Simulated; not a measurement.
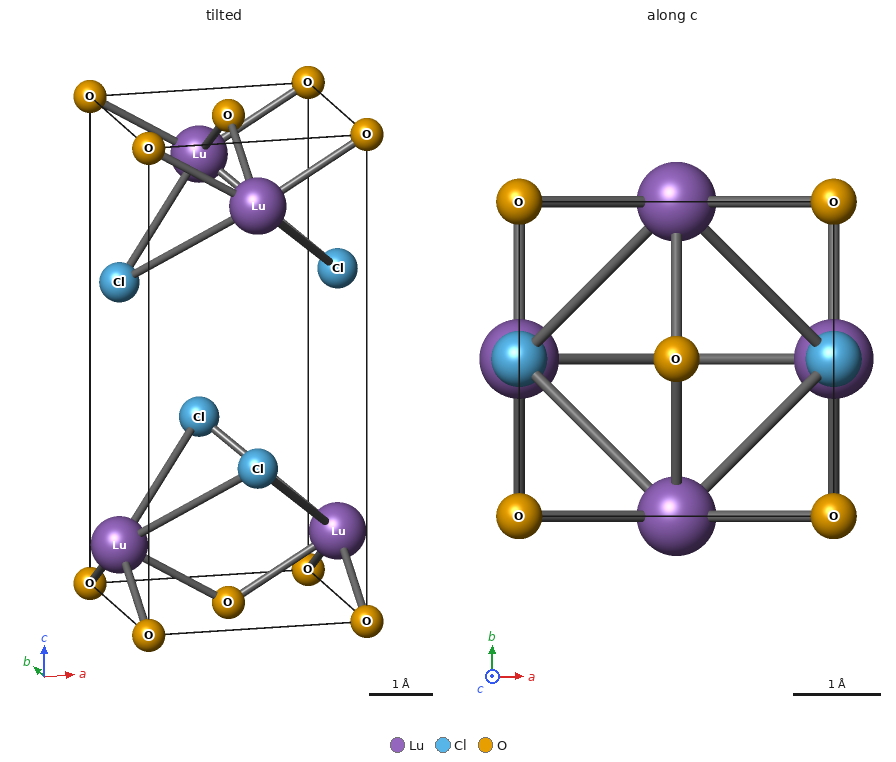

The figure gives a ball-and-stick picture of the atoms, viewed slightly off an axis and along the c axis. Atoms at the boundary of the conventional unit cell (the box) are drawn once for each face, edge or corner they touch. Cell: a = 3.62 Å, b = 3.62 Å, c = 8.04 Å, α = 90.00°, β = 90.00°, γ = 90.00°.

The model is a generated cell, made by putting these elements into a known structure type (the compound may or may not exist in this form); its atoms and cell weren't optimised. The program was used for an electronic-structure calculation on it.

Question: Describe the crystal.

Answer: Formula: LuClO. Symmetry: P4/nmm (No. 129), primitive tetragonal lattice. In terms of structure types, this is PbFCl type. Atoms per cell: 6 (2 Lu, 2 Cl, 2 O).

The numbers come from DFT, PAW plane waves, r2SCAN, using a 500 eV plane-wave basis, Brillouin-zone sampling on a 7×7×3 mesh, Methfessel-Paxton smearing of 0.17 eV, no spin polarisation.

Question: Is the electronic structure metallic or gapped?

Answer: An insulator at this level, with a gap of 5.64 eV on the k-mesh.

Question: What are the atomic charges by Bader's partition?

Answer: Lu +2.16 e; Cl -0.79 e; O -1.37 e.

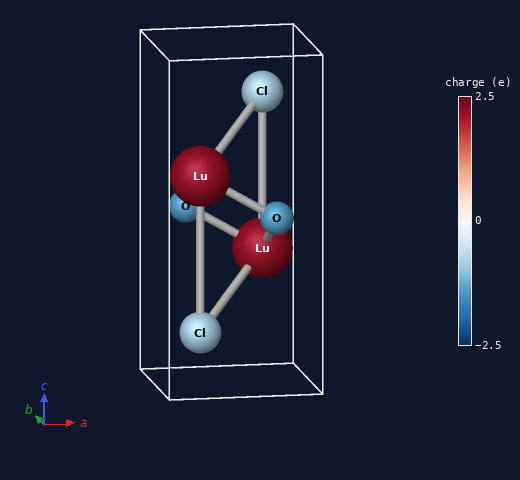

The atoms coloured by those charges. The run's cell of 6 atoms is drawn, so axes and origin can differ from the first picture.

Question: Does the calculation find this structure at rest?

Answer: No. The largest force is 2.43 eV/Å, on Lu. The pressure is 8.4 GPa, so the cell would expand.

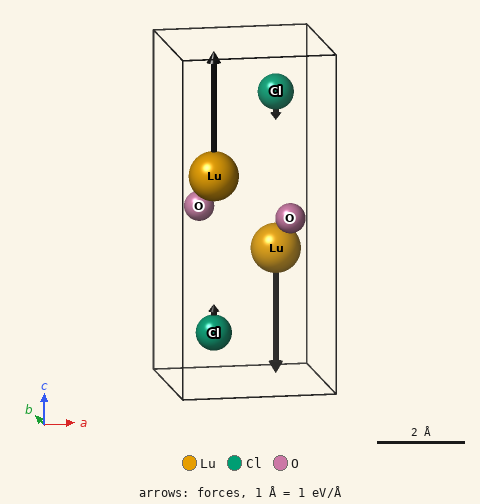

The forces as arrows. The run's cell of 6 atoms is drawn, so axes and origin can differ from the first picture.

The run behind this (6 atoms in its input) took 56 s on one thread (processor not recorded). The program was a development build.
